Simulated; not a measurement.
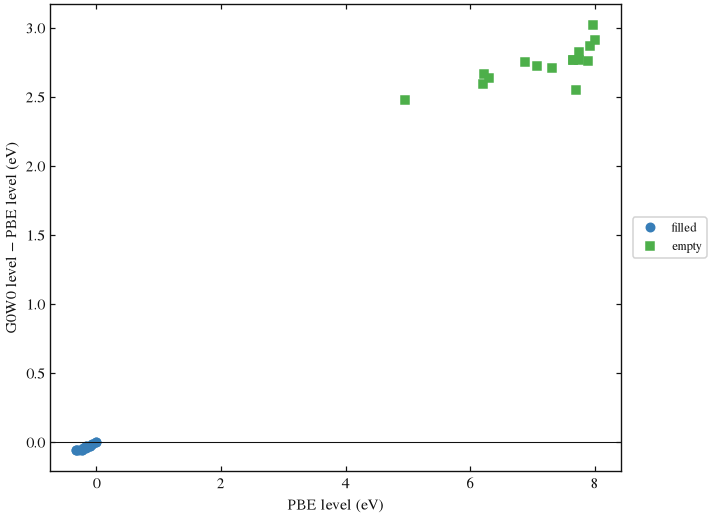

Change of each level from PBE to G0W0 against its PBE energy, both sets counted from their own valence top.

System: rocksalt RbCl, space group Fm-3m (No. 225), 2 atoms in the primitive cell, relaxed with r2SCAN; cubic a = 6.612 Å. Starting point: PBE, built-in PAW set, no spin polarisation, no spin-orbit coupling, 4×4×4 k mesh, 420 eV cutoff, fixed occupations. Many-body step: G0W0 with empty bands 117, screening cutoff 80 eV and frequency treatment contour deformation.

Question: What does G0W0 do to the gap?

Answer: Over the k points that were corrected, the smallest gap goes from 4.96 eV in PBE (direct at Γ) to 7.44 eV in G0W0 (direct at Γ), a change of +2.48 eV (+50 %).

Question: Is the correction a rigid shift of the empty levels?

Answer: Counted from the valence top, the lowest empty level moves by +2.48 eV at Γ, +2.66 eV at X and +2.76 eV at W; over the 8 points that were corrected the shifts run from +2.48 to +2.76 eV: a spread of 0.28 eV on a mean of 2.64 eV, so one scissor shift describes this level only roughly.

Question: What are the quasiparticle weights at the band edges?

Answer: The quasiparticle weight (renormalisation factor) lies between 0.80 and 0.87 for the top filled and first empty levels.

```
k point  PBE direct gap (eV)  G0W0 direct gap (eV)
      Γ                 4.96                  7.44
      X                 6.32                  9.01
      W                 7.88                 10.71
```

The k mesh is thin for GW. Bands, cutoffs and mesh are finite, so these values aren't at the basis limit.

The run behind this (2 atoms in its input) took 7.6 s (wall time) on 2 threads of Arm Neoverse V2, with a peak memory of 0.33 GiB. The command was `dft run input.yaml --threads 2 --pin off --max-ram 3686MiB --backend cpu --events-out ev --progress --plain --runs-dir out`. The host was shared, and the program was a development build.
